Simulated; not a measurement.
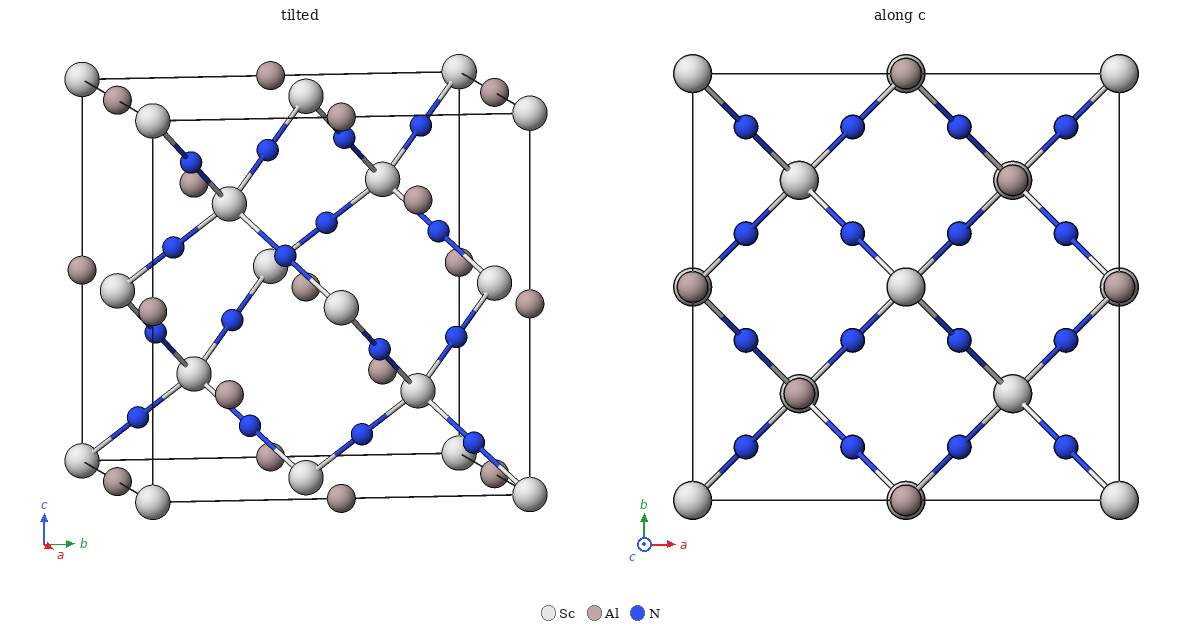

Structure drawing (ball-and-stick), viewed slightly off an axis and along the c axis. Atoms at the boundary of the conventional unit cell (the box) are drawn once for each face, edge or corner they touch. Cell: a = 9.39 Å, b = 9.39 Å, c = 9.39 Å, α = 90.00°, β = 90.00°, γ = 90.00°.

Its origin is a random cell made by a generator, so it need not be a real form of the compound. Earlier steps of the study, as a rule a relaxation of our own, may have changed the cell and positions, so they can lie some per cent off the listed ones. It went into a calculation with the program.

Question: Caption:

Answer: Chemical formula ScAlN₂. It belongs to space group Fd-3m (No. 227) and has a face-centred cubic lattice. Content of the cell: 8 Sc, 8 Al, 16 N (Z = 8). Each Sc atom is coordinated by four N in a tetrahedral arrangement at about 2.0 Å. N bonds to two Sc in a linear arrangement at about 2.0 Å. The bonds build a three-dimensional framework; Al atoms stand without bonds in the drawing.

Method used: DFT PBE, scalar-relativistic, plane waves, PAW. It ran with a 420 eV plane-wave basis, k-points about 0.14 Å⁻¹ apart, Gaussian smearing of 0.1 eV, collinear spins.

Question: Which atoms carry magnetic moments in this run, and how do they order?

Answer: The state reached has parallel main moments. Sizes: N 0.8 μB; net moment 4.0 μB in the run's cell of 8 atoms.

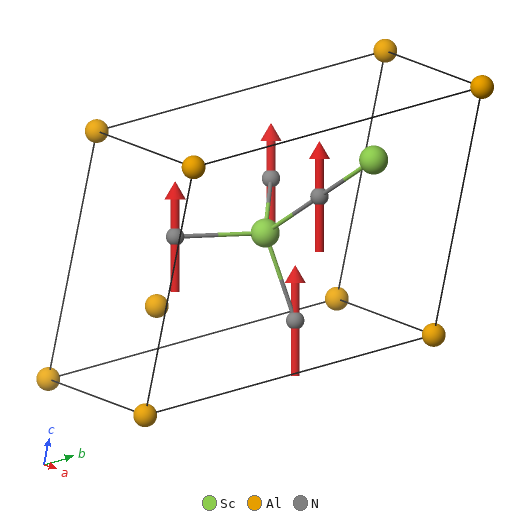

Site moments above 0.25 μB as arrows, small induced ones on non-metal atoms left out (red along the largest or up, blue against, purple across). The run's cell of 8 atoms is drawn, so axes and origin can differ from the first picture.

Question: Classify it as metallic or gapped, with the value.

Answer: No gap: in this calculation bands cross the Fermi level.

Question: What net charge does each kind of atom have (Bader)?

Answer: Sc +1.80 e; Al +0.53 e; N -1.17 e.

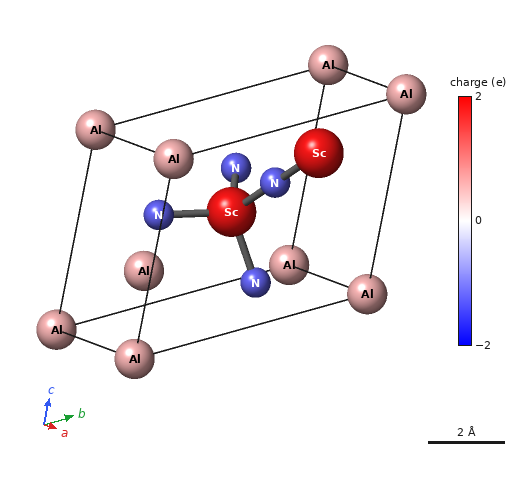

The atoms coloured by those charges. The run's cell of 8 atoms is drawn, so axes and origin can differ from the first picture.

Question: Do the forces and the stress vanish for this geometry?

Answer: Yes. All forces vanish to within 0.01 eV/Å. The pressure is 0.0 GPa, close to zero.

Cost: the run behind this (8 atoms in its input, 2 SCF iterations) took 2.3 min of wall time on one thread of Arm Neoverse V2, with a peak memory of 0.92 GiB. Command: `dft run input.yaml --threads 1 --pin off --max-ram 2560MiB --backend cpu --events-out ev --progress --plain --runs-dir out`. The host was shared, and the program was a development build.
